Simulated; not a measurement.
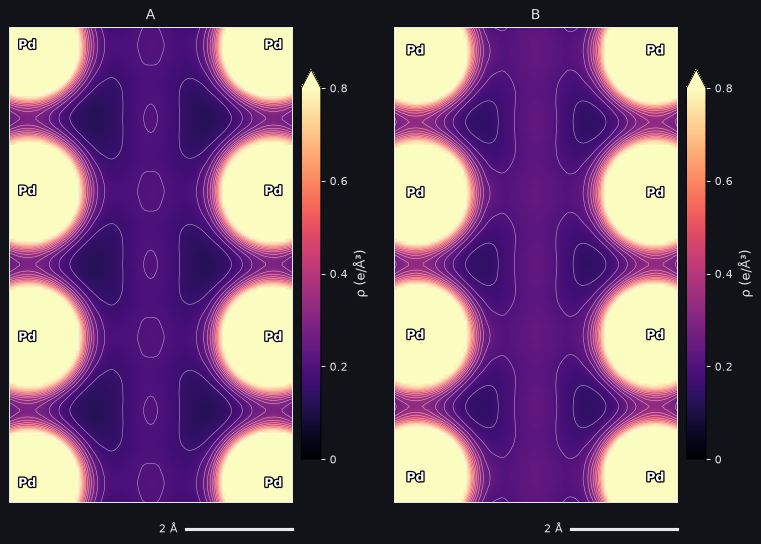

Pd. The valence pseudo-density of two cells that differ in size, on the (100) plane of each (indices in the axes of the calculation cell), at one length scale and on one colour scale: A has 16.9 Å³ an atom and B 15.7.

Theory: DFT, PBE, plane waves (420 eV) with PAW, scalar-relativistic.

What changes from the larger cell to the smaller?

From the larger cell to the smaller, one Pd–Pd contact goes from 2.74 to 2.67 Å, and the density at its midpoint from 0.29 to 0.33 e/Å³; the pressure goes from −10 to 0.2 GPa; the largest moment (Pd) goes from 0.2 to 0.1 μB.

Of two timed runs behind this (PBE equation of state), the shorter took 57 s of wall time and the longer 67 s, on one thread of Intel Xeon Platinum 8259CL (Skylake/Cascade Lake). Shared hosts; development build.
